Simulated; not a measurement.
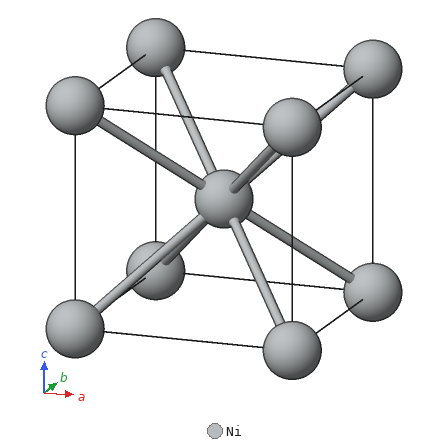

System: Ni, space group Im-3m (No. 229). The picture shows the conventional cell.

The given structure:
```
CELL_PARAMETERS angstrom
-1.40092 1.40092 1.40092
1.40092 -1.40092 1.40092
1.40092 1.40092 -1.40092
ATOMIC_POSITIONS crystal
Ni 0.00000 0.00000 0.00000
```

One of the inputs:
```
crystal:
  lattice:
    - [-1.4009198426, 1.4009198426, 1.4009198426]
    - [1.4009198426, -1.4009198426, 1.4009198426]
    - [1.4009198426, 1.4009198426, -1.4009198426]
  atoms:
    - { symbol: Ni, position: [0.0, 0.0, 0.0], spin: 1.5 }
magnetization:
  spin_polarized: true
kpoints:
  mp_grid: { grid: [18, 18, 18] }
  band_path:
    path:
      - [0.0, 0.0, 0.0]
      - [0.5, -0.5, 0.5]
      - [0.0, 0.0, 0.5]
      - [0.0, 0.0, 0.0]
      - [0.25, 0.25, 0.25]
      - [0.5, -0.5, 0.5]
      - [0.25, 0.25, 0.25]
      - [0.0, 0.0, 0.5]
    npoints: 8
scf:
  occupations: { method: fermi_dirac, width: 0.08 }
hamiltonian:
  xc: pbe
  pseudopotentials: { kind: all_electron, lapw: { basis_error: 0.0005 } }
output:
  forces: true
  stress: true
  eigenvalues: true
  populations: true
  dos: { projected: true, de: 0.2, e_range: [-14, 8] }
```

Method: periodic Kohn-Sham DFT of a crystal at fixed atoms, scaled to the stated factor times the given cell; pressure positive in compression, energy less spherical unpolarised free atoms. Level: PBE, collinear spin. The state reached is ferromagnetic.

method all-electron LAPW; relativity scalar; k mesh 18×18×18; occupations Fermi–Dirac; smearing width 0.08 eV; basis error target 0.5 (meV/atom); nucleus Gaussian.

V(given) is 11.00 Å³/atom.

Describe the result: the energy less free atoms, pressure and cell moment against V/V(given). The V/V(given) takes the values 0.96, 0.98, 1.00, 1.02, 1.04.

A third-order Birch–Murnaghan fit gives V0 = 11.00 Å³/atom, B0 = 191 GPa and B′ = 4.7. The energy less free atoms is −7.0101 eV/atom at V/V(given) 0.96 and −7.0117 eV/atom at 1.04; the lowest computed point is at V/V(given) 1.00 (−7.0214 eV/atom). The pressure falls from 8.6 GPa at V/V(given) 0.96 to −6.8 GPa at 1.04, and changes sign near 1.00. The cell moment rises from 0.534 μB at V/V(given) 0.96 to 0.581 μB at 1.04.

| V/V(given) | energy less free atoms (eV/atom) | pressure (GPa) | cell moment (μB) |
| --- | --- | --- | --- |
| 0.96 | −7.0101 | 8.6 | 0.534 |
| 0.98 | −7.0187 | 4.1 | 0.549 |
| 1.00 | −7.0214 | 0.0 | 0.561 |
| 1.02 | −7.0189 | −3.6 | 0.572 |
| 1.04 | −7.0117 | −6.8 | 0.581 |

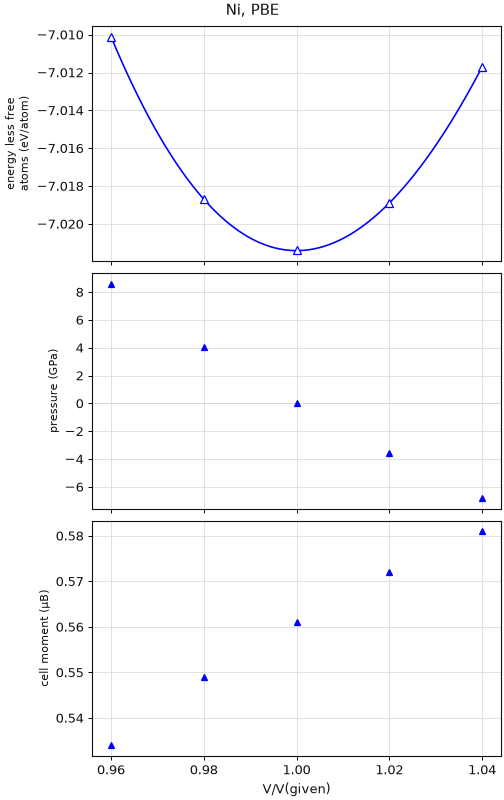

Keep in mind: the moment on Ni can depend on the start.

Time and hardware: 5 timed runs behind this needed 38 to 44 s of wall time each (median 38 s), on one thread (processor not recorded). The program was a development build.
